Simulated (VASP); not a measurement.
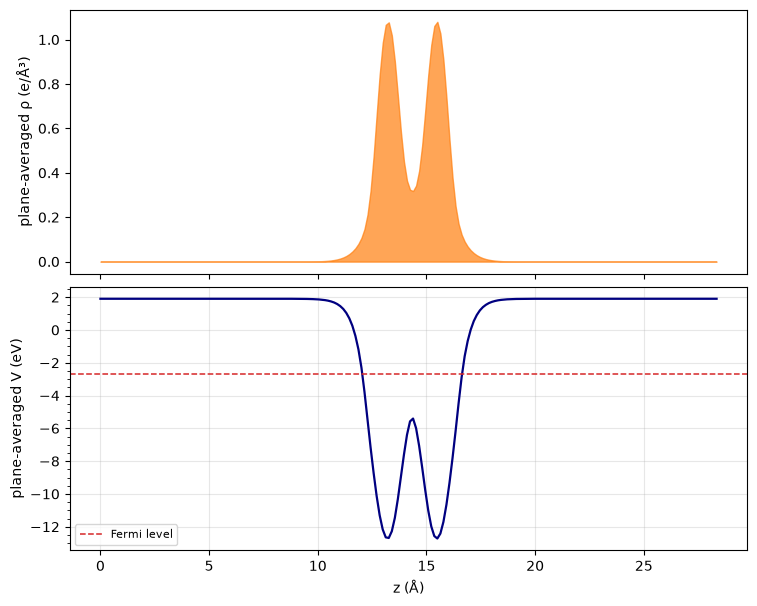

Figure 1: Ta. Plane average of the electrostatic potential energy of an electron and of the valence pseudo-density across the slab.

Level of theory: Kohn-Sham DFT of a periodic cell, PBE, VASP PAW PBE potentials, recommended (VASP).

Core electrons are frozen (PAW), and the valence fields are smoothed inside the atomic spheres.

```cif
data_structure
_symmetry_space_group_name_H-M 'P 1'
_symmetry_Int_Tables_number 1
_cell_length_a 2.7190
_cell_length_b 2.7190
_cell_length_c 28.4866
_cell_angle_alpha 90.000
_cell_angle_beta 90.000
_cell_angle_gamma 90.000
_cell_volume 210.60
loop_
_atom_site_label
_atom_site_type_symbol
_atom_site_fract_x
_atom_site_fract_y
_atom_site_fract_z
_atom_site_occupancy
Ta1 Ta 0.00000 0.50000 0.30264 1
Ta2 Ta 0.50000 0.00000 0.22392 1
```

> How far above the Fermi level of the calculation is the vacuum level?

4.6 eV.

> How thick is the slab, and how wide the vacuum?

The outermost nuclei are 2.2 Å apart, in 2 atomic planes; the rest of the cell's height, 26.2 Å, is vacuum.

The VASP run behind this took 51 s (wall time) on one MPI rank of Intel Xeon 6975P-C (Granite Rapids). Command: `mpirun -np 1 vasp_std > vasp.out`. The host was shared, so the time is rough.
